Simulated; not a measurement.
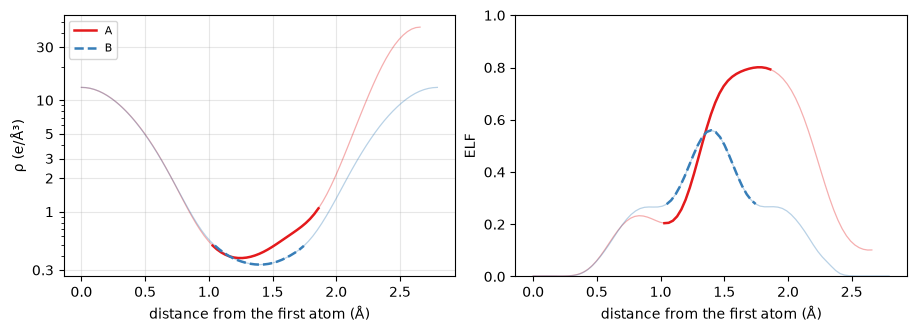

Figure. InSe (slab). Valence electron density and ELF along straight lines between neighbouring atoms. Thin, pale parts lie inside the atomic spheres.

Method: DFT PBE+D3(BJ), scalar-relativistic, plane waves, PAW.

Core electrons are frozen (PAW), and the valence fields are smoothed inside the atomic spheres.

**Which curve belongs to which contact (In–In and In–Se)? The first atom named is at distance zero.**

Curve A: In–Se (2.66 Å): ρ is about 0.39 e/Å³ halfway; the ELF is about 0.50 at the midpoint. Curve B: In–In (2.79 Å): the density is about 0.34 e/Å³ at the midpoint; the ELF reaches about 0.55 near the midpoint.

Timing: the PBE+D3(BJ) relaxation behind this needed 3.1 min of wall time on 2 threads of Intel Xeon Platinum 8488C (Sapphire Rapids). Shared host; development build.
